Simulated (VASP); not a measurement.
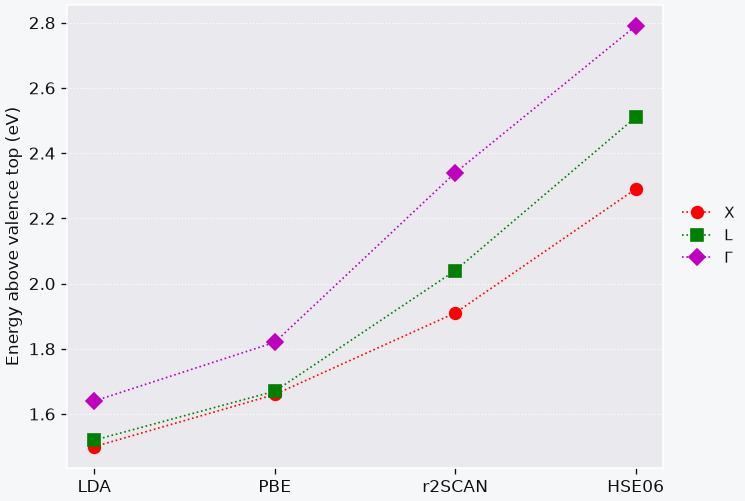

Lowest conduction level at each named k point, counted from the valence-band top at Γ, by several methods on one cell of zincblende GaP, space group F-43m (No. 216), 2 atoms in the primitive cell, relaxed with r2SCAN; cubic a = 5.451 Å. All runs are without spin-orbit coupling and carry no moments. In some of the methods the smallest gap lies off these points.

| method | program | X (eV) | L (eV) | Γ (eV) |
| --- | --- | --- | --- | --- |
| LDA | VASP | 1.50 | 1.52 | 1.64 |
| PBE | VASP | 1.66 | 1.67 | 1.82 |
| r2SCAN | VASP | 1.91 | 2.04 | 2.34 |
| HSE06 | VASP | 2.29 | 2.51 | 2.79 |

> What does G0W0@PBE give? It was run as: PBE, VASP PAW GW set, 4×4×4 k mesh, 400 eV cutoff, Gaussian smearing of 0.01 eV (VASP 6.6.1), G0W0 with empty bands 120, screening cutoff 120 eV and frequency points 64.

It starts from PBE, whose row gives 1.66 eV at X. G0W0@PBE gives 2.09 eV at X, 2.43 eV at L and 2.72 eV at Γ, which is +0.43 eV from PBE at X.

> Does G0W0@PBE shift these levels rigidly from PBE?

The shifts are +0.43 eV at X, +0.76 eV at L and +0.90 eV at Γ, and at points that aren't plotted +0.54 eV (W): over the named points that both runs hold, a spread of 0.47 eV on a mean of 0.66 eV, so one shift doesn't describe them.

> How do the methods rank at X?

From low to high: LDA 1.50, PBE 1.66, r2SCAN 1.91, G0W0@PBE 2.09, HSE06 2.29 eV.

Settings. LDA: VASP PAW recommended LDA set, 8×8×8 k mesh, 520 eV cutoff, Gaussian smearing of 0.01 eV (VASP 6.6.1). PBE: VASP PAW recommended PBE set, 8×8×8 k mesh, 520 eV cutoff, Fermi-Dirac smearing of 0.02 eV (VASP). r2SCAN: VASP PAW recommended PBE set, 8×8×8 k mesh, 520 eV cutoff, Gaussian smearing of 0.01 eV (VASP 6.6.1). HSE06: VASP PAW recommended PBE set, 6×6×6 k mesh, 520 eV cutoff, Gaussian smearing of 0.01 eV (VASP).

These are five of the 6 methods that were run on this cell. LDA, PBE, r2SCAN and G0W0@PBE: measured GaP has its conduction bottom near X; the order of its valleys hangs on the functional and the volume. LDA, GGA and most meta-GGA functionals understate gaps. r2SCAN and HSE06: the PAW data sets were made with another functional. G0W0@PBE: the k mesh is coarse, so the values aren't converged. G0W0@PBE: the filled d shell of Ga makes such GW gaps lie low. HSE06: the k mesh is thin for exact exchange. Over all k points computed the smallest gap is 1.45 eV in LDA, 1.60 eV in PBE and 1.86 eV in r2SCAN, from the valence top at Γ to the conduction bottom at a point off the named ones. The GW values are at finite bands, cutoffs and mesh, short of the basis limit.

Time and hardware: one of the runs behind this, the HSE06 single point (2 atoms in its input), took 27 min of wall time on one MPI rank of Intel Xeon Platinum 8488C. The command was `mpirun -np 1 vasp_std`. The host was shared with other jobs.
